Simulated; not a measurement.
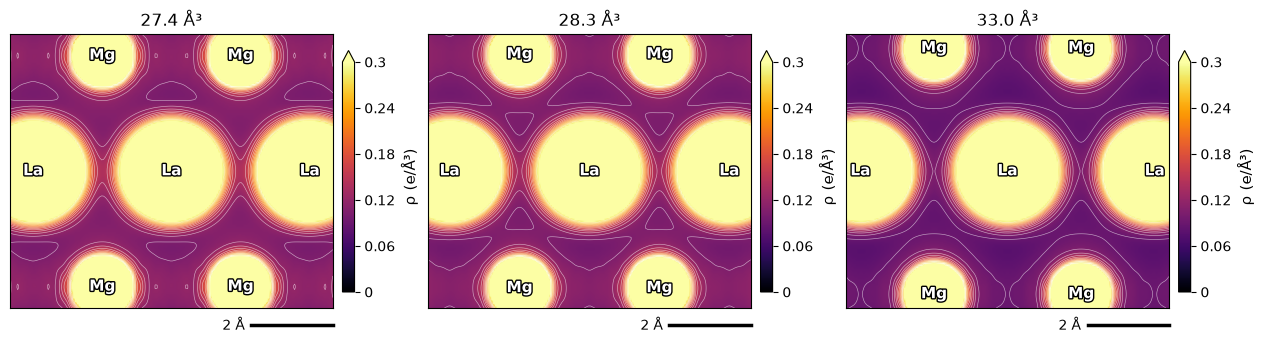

LaMg. The valence pseudo-density of cells scaled evenly to different volumes (given per atom above each panel), on the (11̄0) plane of each (indices in the axes of the cell below), at one length scale and on one colour scale.

A generated structure, not necessarily the stable one; built by placing these elements on a known structure type; computed without spin polarisation.

All numbers below come from DFT PBE, scalar-relativistic, plane waves, PAW.

The largest cell:

```
La Mg
1.0
     4.27237    0.00000    0.00000
     0.00000    4.27237    0.00000
     0.00000    0.00000    3.61571
La Mg
1 1
Direct
  0.00000 0.00000 0.00000
  0.50000 0.50000 0.50000
```

| volume (Å³/atom) | La–Mg contact in the plane (Å) | ρ at its midpoint (e/Å³) | pressure (GPa) | 
| --- | --- | --- | --- |
| 27.40 | 3.309 | 0.120 | 5.4 | 
| 28.33 | 3.346 | 0.115 | 3.8 | 
| 32.07 | 3.487 | ? | ? | 
| 33.00 | 3.521 | 0.092 | −1.7 | 

Estimate the missing row, and compare with the calculation.

Answer. Over the known rows ln ρ falls by 1.26 per Å of La–Mg distance (a least-squares line), which gives 0.096 e/Å³ at 3.487 Å; the calculation gives 0.096 e/Å³. For the pressure, a straight line in volume between the neighbouring rows gives −0.6 GPa; the calculation gives −0.9.

Time and hardware: 4 timed runs behind this (PBE single point; inputs of 2 atoms) needed 5.4 to 9.2 s of wall time each, on 2 threads of Intel Xeon Platinum 8259CL (Skylake/Cascade Lake). Launch command: `dft run input.yaml --threads 2 --pin off --max-ram 5120MiB --backend cpu --events-out ev --progress --plain --runs-dir out`. The hosts were shared with other jobs. The program was a development build.
